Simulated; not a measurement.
System: rocksalt CsH, space group Fm-3m, 2 atoms in the primitive cell, relaxed with r2SCAN; unstrained, cubic a = 6.379 Å. The cell is strained biaxially in the (111) plane; the length along [111] is relaxed again with r2SCAN. Points keep the names and reduced coordinates of the unstrained primitive cell. Computed with an electronic-structure code: r2SCAN, built-in PAW set, no spin polarisation, no spin-orbit coupling, 8×8×8 k mesh, 500 eV cutoff, fixed occupations.

At 0 % the direct gaps are 2.68 eV (L [111]), 2.68 eV (L [1−1−1]/[1−11]/[11−1]) and 4.65 eV (X).

How does each gap move from −2.29 % to +5.8 %?

L [111] stays within 0.02 eV, L [1−1−1]/[1−11]/[11−1] rises by 0.12 eV and X falls by 0.09 eV. Straight lines through the points have slopes of +2 at L [111], +15 at L [1−1−1]/[1−11]/[11−1] and −11 at X (meV for each 1 % of strain).

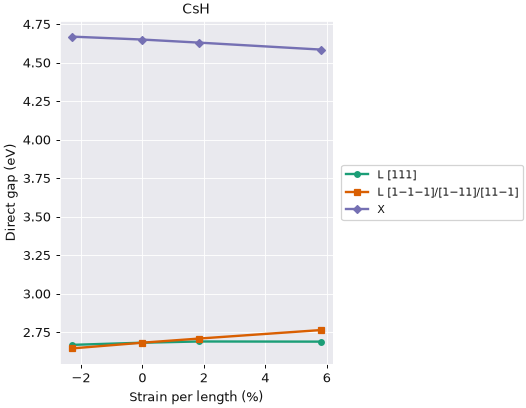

Direct gap at each named k point. The names follow the standardised cell of this lattice; in reduced coordinates of the cell that was run, X is (0.5, 0, 0.5).

```csv
strain,L [111] (eV),L [1−1−1]/[1−11]/[11−1] (eV),X (eV)
−2.29 %,2.67,2.64,4.67
0 %,2.68,2.68,4.65
+1.85 %,2.69,2.71,4.63
+5.8 %,2.69,2.76,4.58
```

Spin-orbit coupling is left out, which matters for Cs. The PAW data sets were made with another functional. LDA, GGA and most meta-GGA functionals understate gaps. Γ is left out: the lowest level there has a kink along the series, as when two levels cross.

Cost: 4 timed runs behind this (r2SCAN single point; inputs of 2 atoms) took 2.5 to 5.1 s of wall time each, on 2 to 4 threads of Arm Neoverse N1 (where recorded). Launch command of the longest: `dft run input.yaml --threads 4 --pin off --max-ram 3686MiB --backend cpu --events-out ev --progress --plain --runs-dir out`. Some hosts were shared, and the program was a development build.
